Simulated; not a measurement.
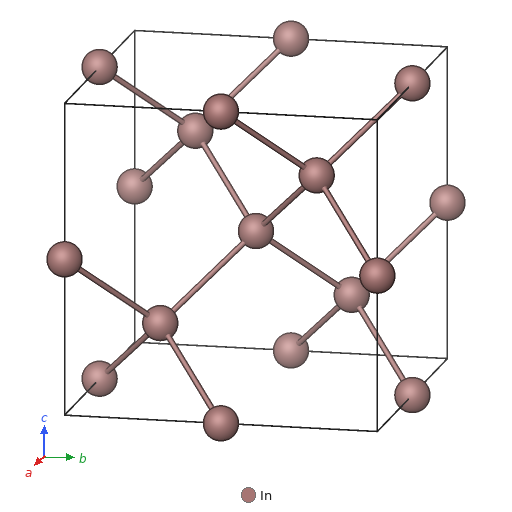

System: In, space group Fd-3m (No. 227). The picture shows the conventional cell.

Structure:
```yaml
crystal:
  lattice:
    - [0.00000, 3.41322, 3.41322]
    - [3.41322, 0.00000, 3.41322]
    - [3.41322, 3.41322, 0.00000]
  atoms:
    - { symbol: In, position: [0.12500, 0.12500, 0.12500] }
    - { symbol: In, position: [0.87500, 0.87500, 0.87500] }
```

Input of one of the runs behind the figure:
```
crystal:
  lattice:
    - [0.0, 3.3670854454, 3.3670854454]
    - [3.3670854454, 0.0, 3.3670854454]
    - [3.3670854454, 3.3670854454, 0.0]
  atoms:
    - { symbol: In, position: [0.125, 0.125, 0.125] }
    - { symbol: In, position: [0.875, 0.875, 0.875] }
hamiltonian:
  xc: revpbe
  pseudopotentials:
    kind: paw
    paw:
      In: "pseudopotentials/In.paw"
basis:
  ecutwfc: 420
  fft_grid_basis: typed
kpoints:
  mp_grid: { grid: [9, 9, 9], shift: [0, 0, 0] }
magnetization:
  spin_polarized: false
scf:
  occupations: { method: fermi_dirac, width: 0.1 }
  lower_state_search: "off"
output:
  stress: true
```

Calculation: plane-wave DFT, scalar-relativistic PAW made under PBE with cores redone for the functional, no dispersion; the given relaxed cell is scaled uniformly, energy at zero smearing counts from the unscaled cell, pressure at the given Fermi-Dirac smearing is positive in compression. Level: revPBE, no spin polarisation.

- wave cutoff: 420 eV
- smearing width: 0.1 eV
- k mesh: 9×9×9

V(given) is 39.76 Å³/atom; the printed pressures vanish at a volume slightly off the minimum of the energy fit, as a finite basis (Pulay stress) and smearing make them.

Predict the energy change per atom and pressure against V/V(given). The V/V(given) takes the values 0.88, 0.92, 0.96, 1.00, 1.04, 1.08, 1.12.

A third-order Birch–Murnaghan fit gives V0 = 39.57 Å³/atom, B0 = 18.4 GPa. The energy change per atom is 42.19 meV at V/V(given) 0.88 and 26.15 meV at 1.12; the lowest computed point is at V/V(given) 1.00 (0.00 meV). The pressure falls from 3.41 GPa at V/V(given) 0.88 to −1.38 GPa at 1.12, and changes sign near 1.00.

| V/V(given) | energy change per atom (meV) | pressure (GPa) |
| --- | --- | --- |
| 0.88 | 42.19 | 3.41 |
| 0.92 | 16.38 | 1.98 |
| 0.96 | 3.22 | 0.86 |
| 1.00 | 0.00 | 0.00 |
| 1.04 | 4.32 | −0.63 |
| 1.08 | 13.65 | −1.06 |
| 1.12 | 26.15 | −1.38 |

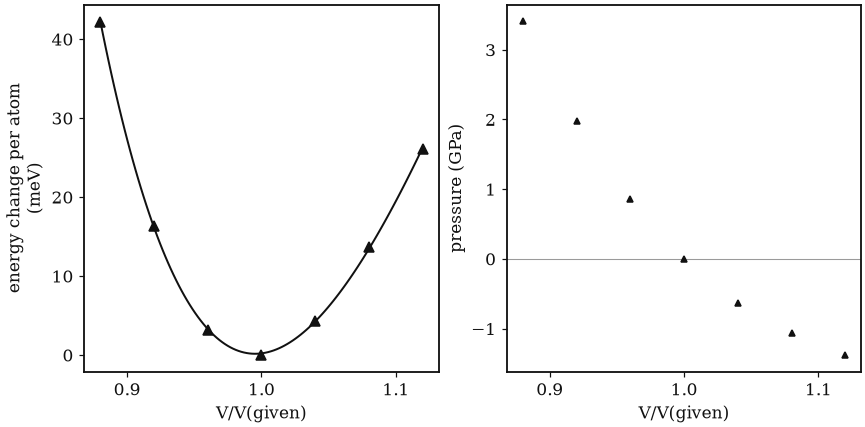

Time and hardware: 7 timed runs behind this (revPBE equation of state; inputs of 2 atoms) took 1.2 to 1.8 s of wall time each (median 1.4 s), on 2 threads (processor not recorded). The program was a development build.
